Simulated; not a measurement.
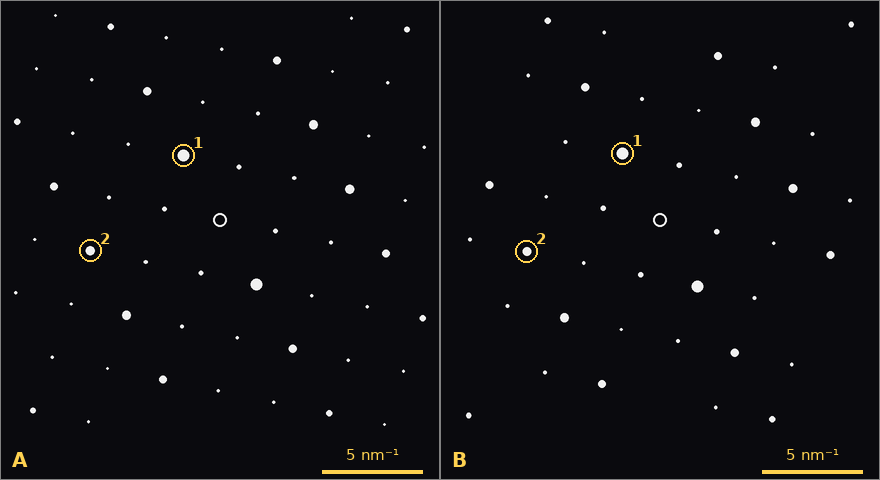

Kinematic electron diffraction patterns (300 kV, B = 0.5 Å², same scale) along [001] of the run's own cell, for the start and the end of one relaxation of GdAg2 with DFT PBEsol, scalar-relativistic, plane waves, PAW. k mesh 12×12×12. The start is a known structure type, and the relaxation ends in the nearest stationary point of its symmetry, not necessarily the ground state. Spot 1 is -1 1 0 and spot 2 is -2 -1 0 in both.

Start structure:

```yaml
crystal:
  lattice:
    - [-1.90036, 1.90036, 4.65120]
    - [1.90036, -1.90036, 4.65120]
    - [1.90036, 1.90036, -4.65120]
  atoms:
    - { symbol: Gd, position: [0.00000, 0.00000, 0.00000] }
    - { symbol: Ag, position: [0.33530, 0.33530, 0.00000] }
    - { symbol: Ag, position: [0.66470, 0.66470, 0.00000] }
```

Question: Which pattern belongs to the start structure, and which to the relaxed one?

Answer: A is the start: its cell gives d(1) = 2.688 Å, d(2) = 1.490 Å and an angle of 73.9°. B is the relaxed structure, with d(1) = 2.608 Å (-3.0 %), d(2) = 1.454 Å (-2.4 %) and 73.8°.

Question: What did the relaxation do to the structure and the energy?

Answer: The volume changed by -6.3 % to 20.97 Å³ an atom; with the mean shift removed, the atoms moved by up to 0.08 Å relative to the cell; the space group stayed I4/mmm (No. 139); the free energy fell by 26 meV an atom. Relaxed cell: a = 5.310 Å, b = 5.310 Å, c = 5.310 Å, α = 139.35°, β = 139.35°, γ = 58.84°.

The PBEsol cell relaxation behind this (3 atoms in its input) needed 1.7 min on 4 threads of Arm Neoverse V1, with a peak memory of 0.86 GiB. The command was `dft run input.yaml --threads 4 --pin off --max-ram 8192MiB --backend cpu --events-out ev --progress --plain --runs-dir out`. The host was shared, and the program was a development build.
